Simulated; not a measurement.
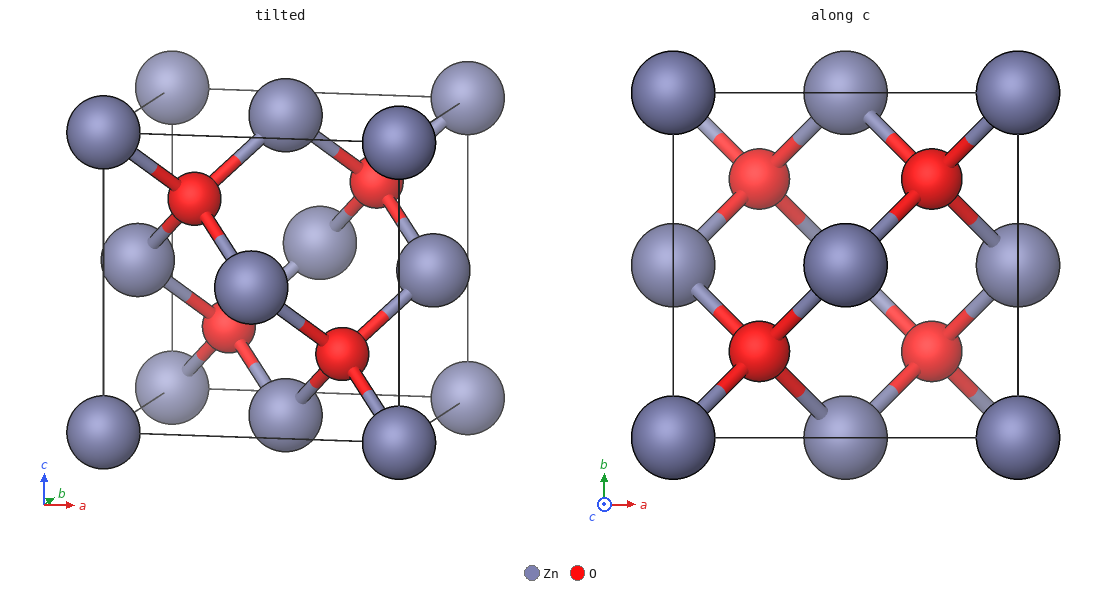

The crystal in a ball-and-stick representation, seen slightly off an axis and along the c axis. The edges of the conventional unit cell are marked.

ZnO, zinc blende (sphalerite type), space group F-43m (No. 216), a = 4.372 Å, b = 4.372 Å, c = 4.372 Å, α = 90.00°, β = 90.00°, γ = 90.00°. The structure was taken from a structure type filled with these elements by a generator (whether the compound takes this form wasn't checked). The cell was then strained or its atoms displaced on purpose. It went into a calculation with the program.

This one geometry was computed with an electronic-structure code (DFT, plane waves, PAW) at three levels of theory: HSE06, r2SCAN and PBE. It was relaxed with r2SCAN and then strained.

### Which level gives the highest pressure at this volume, and what does that say about its equilibrium volume?

Highest: PBE (30.5 GPa), which points to the largest equilibrium volume. Lowest, with the smallest volume: r2SCAN (23.8 GPa). Levels within 0.5 GPa of each other can't be told apart.

### How does the band gap change with the level of theory?

PBE: a gap of 0.86 eV, direct; r2SCAN: a gap of 1.30 eV, direct; HSE06: a gap of 2.65 eV, direct.

### Collect the results in a table.

| level | cutoff (eV) | k-mesh of the run's cell | gap (eV) | pressure (GPa) |
| --- | --- | --- | --- | --- |
| HSE06 | 420 | 6×6×6 | 2.65 | 25.7 |
| r2SCAN | 500 | 10×10×10 | 1.30 | 23.8 |
| PBE | 420 | 10×10×10 | 0.86 | 30.5 |

Gaps are taken on the k-mesh, the band path or extra points of each run.

Wall times with 2 atoms in the input: PBE single point, 0.55 s; r2SCAN single point, 1.1 s; HSE06 single point, 10 s. They ran on 4 threads (processor not recorded). This isn't a like-for-like benchmark. The program was a development build.
